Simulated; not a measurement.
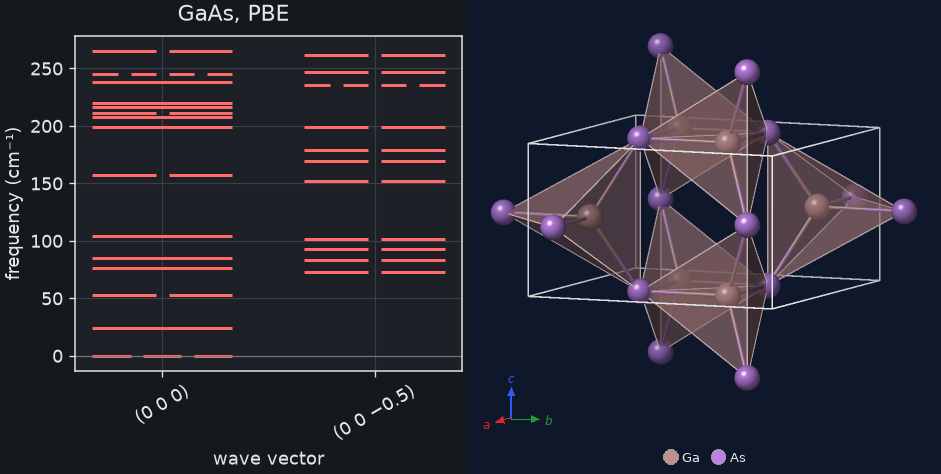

The picture above shows the phonon frequencies at several wave vectors (in fractions of the reciprocal vectors of the given cell) for GaAs, space group P4_2/mnm (No. 136) (cell built by us, not taken from a database). Imaginary frequencies are drawn as negative. The cell is drawn beside the plot.

Structure:
```yaml
crystal:
  lattice:
    - [7.02551, 0.00000, 0.00000]
    - [0.00000, 7.02551, 0.00000]
    - [0.00000, 0.00000, 4.06065]
  atoms:
    - { symbol: Ga, position: [0.67604, 0.67604, 0.00000] }
    - { symbol: Ga, position: [0.82396, 0.17604, 0.50000] }
    - { symbol: Ga, position: [0.32396, 0.32396, 0.00000] }
    - { symbol: Ga, position: [0.17604, 0.82396, 0.50000] }
    - { symbol: As, position: [0.81823, 0.81823, 0.50000] }
    - { symbol: As, position: [0.68177, 0.31823, 0.00000] }
    - { symbol: As, position: [0.18177, 0.18177, 0.50000] }
    - { symbol: As, position: [0.31823, 0.68177, 0.00000] }
```

How it was computed, with an electronic-structure code: harmonic phonon frequencies at the irreducible points of a q mesh with atoms at rest in the given cell, q in fractions of the reciprocal cell vectors, no long-range term at q = 0, imaginary frequencies are negative, the first points where there are many; plane waves with PAW datasets. Level: PBE, no spin polarisation.

wave cutoff 420 eV; k mesh 6×6×10; occupations Gaussian; smearing width 0.01 eV; pressure 0 GPa; phonon method linear response; q mesh 1×1×2.

Is the structure dynamically stable by these modes?

Answer. No frequency is imaginary, so the structure is stable to these displacements at the wave vectors computed.

What is the highest frequency?

Answer. The highest mode among the wave vectors computed lies at 266.7 cm⁻¹, at (0 0 0) (at the zone centre itself the field of polar modes is left out).

Limits of the calculation: a crossing between the sampled k points may be missed.

The computed values:

```csv
at,frequency (cm⁻¹)
(0 0 0),0.0
(0 0 0),0.0
(0 0 0),0.0
(0 0 0),23.7
(0 0 0),53.2
(0 0 0),53.2
(0 0 0),76.6
(0 0 0),85.4
(0 0 0),104.5
(0 0 0),157.6
(0 0 0),157.6
(0 0 0),199.1
(0 0 0),207.6
(0 0 0),211.0
(0 0 0),211.0
(0 0 0),216.0
(0 0 0),220.0
(0 0 0),238.4
(0 0 0),245.5
(0 0 0),245.5
(0 0 0),246.9
(0 0 0),246.9
(0 0 0),264.9
(0 0 0),266.7
(0 0 -0.5),73.1
(0 0 -0.5),73.1
(0 0 -0.5),83.5
(0 0 -0.5),83.5
(0 0 -0.5),93.1
(0 0 -0.5),93.1
(0 0 -0.5),101.6
(0 0 -0.5),101.6
(0 0 -0.5),151.9
(0 0 -0.5),151.9
(0 0 -0.5),169.2
(0 0 -0.5),169.2
(0 0 -0.5),179.2
(0 0 -0.5),179.2
(0 0 -0.5),199.2
(0 0 -0.5),199.2
(0 0 -0.5),235.5
(0 0 -0.5),235.5
(0 0 -0.5),235.6
(0 0 -0.5),235.6
(0 0 -0.5),247.0
(0 0 -0.5),247.0
(0 0 -0.5),261.3
(0 0 -0.5),261.3
```

The PBE phonon run behind this needed 6 min of wall time on 4 threads of Arm Neoverse V2, with a peak memory of 4 GiB. Command: `dft run input.yaml --threads 4 --pin off --max-ram 8192MiB --backend cpu --events-out ev --progress --plain --runs-dir out`. The host was shared with other jobs. The program was a development build.
